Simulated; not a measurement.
## Electronic structure of BeSe (slab) in real space

```yaml
crystal:
  lattice:
    - [3.65157, 0.00000, 0.00000]
    - [-1.82579, 3.16236, 0.00000]
    - [0.00000, 0.00000, 17.50146]
  atoms:
    - { symbol: Be, position: [0.33333, 0.66667, 0.25716] }
    - { symbol: Se, position: [0.66667, 0.33333, 0.25712] }
    - { symbol: Be, position: [0.66667, 0.33333, 0.45490] }
    - { symbol: Se, position: [0.00000, 0.00000, 0.45486] }
```

Theory: DFT PBE+D3(BJ), scalar-relativistic, plane waves, PAW.

Core electrons are frozen (PAW), and the valence fields are smoothed inside the atomic spheres.

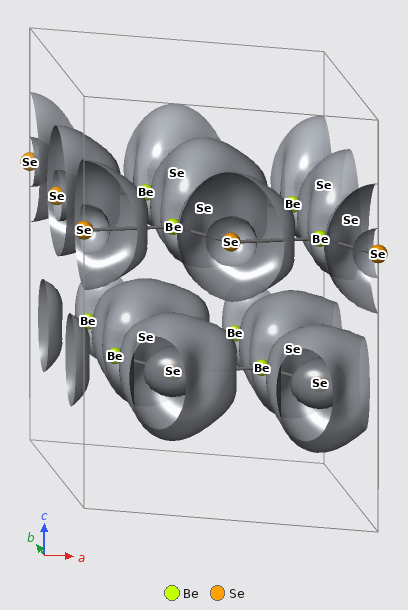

Figure 1. Isosurface of the electron localisation function at 0.7 (grey), seen slightly off an axis. Core shells and regions of very low density are left out. Sticks mark near contacts.

Question: What do the ELF domains correspond to?

Answer: At this value the surface marks out two regions wrapped around Se (the valence shell of each), counted in one cell of 4 atoms. Counts are for one cell; the picture repeats the cell along the surface. Along the contacts the grid gives the following. Be–Se (2.11 Å): the ELF peaks at about 0.90 between the atoms, as expected for a shared but strongly polarised pair.

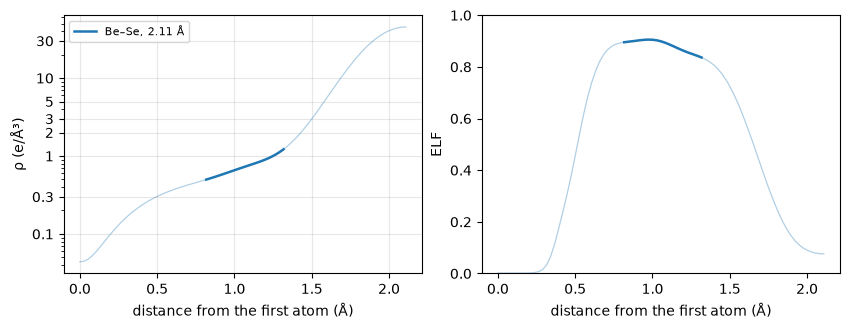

Figure 2. Valence pseudo-density and electron localisation function along straight lines between neighbouring atoms. Thin, pale parts lie inside the atomic spheres.

Question: What kind of bonding do the profiles show?

Answer: Be–Se (2.11 Å): ρ is about 0.71 e/Å³ halfway; the ELF peaks at about 0.90 between the atoms; a polar covalent bond.

Question: Does the calculation give a band gap?

Answer: It is gapped, with a Kohn–Sham gap of 3.6 eV at the computed k-points, an upper bound to the gap of this method.

The PBE+D3(BJ) single point behind this (4 atoms in its input) took 3 s of wall time on one thread of Intel Xeon 6975P-C (Granite Rapids), with a peak memory of 0.41 GiB. The command was `dft run input.yaml --threads 1 --pin off --max-ram 3072MiB --backend cpu --events-out ev --progress --plain --runs-dir out`. The host was shared with other jobs. The program was a development build.
